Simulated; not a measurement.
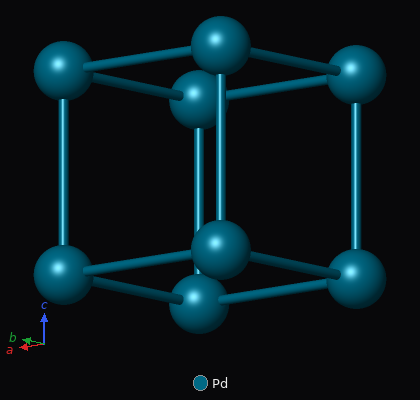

Pd, space group Pm-3m (No. 221), a = 2.644 Å, b = 2.644 Å, c = 2.644 Å, α = 90.00°, β = 90.00°, γ = 90.00°. Source: the geometry relaxed with the program, DFT, RPBE, plane waves (420 eV) with PAW, scalar-relativistic; the starting structure was generated, so it need not be a known form of this composition. Forms under 0.4 % of the area are left out.

Question: Estimate the growth shape by the BFDH rule (face distance proportional to 1/d, absences counted).

Answer: The forms computed, by share of the surface:

```json
{"form": "{100}", "faces": "6", "d (Å)": "2.644", "share of area (%)": "100.0"}
```

The crystal is roughly equant (blocky). Widths along a, b and c stand as 1.00 : 1.00 : 1.00.

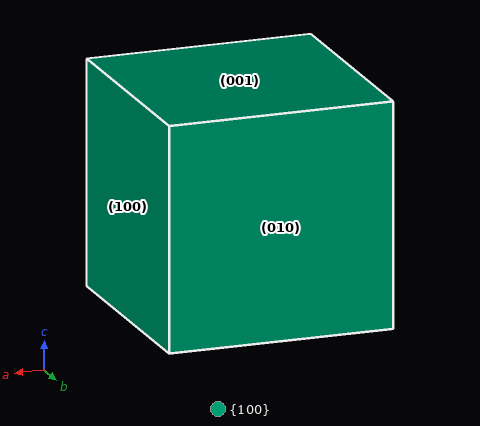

The computed shape, faces indexed. The rule is geometric and ignores bonding and growth conditions.

Cost: the RPBE relaxation behind this took 4.1 s of wall time on 2 threads of Intel Xeon Platinum 8259CL (Skylake/Cascade Lake). The host was shared with other jobs. The program was a development build.
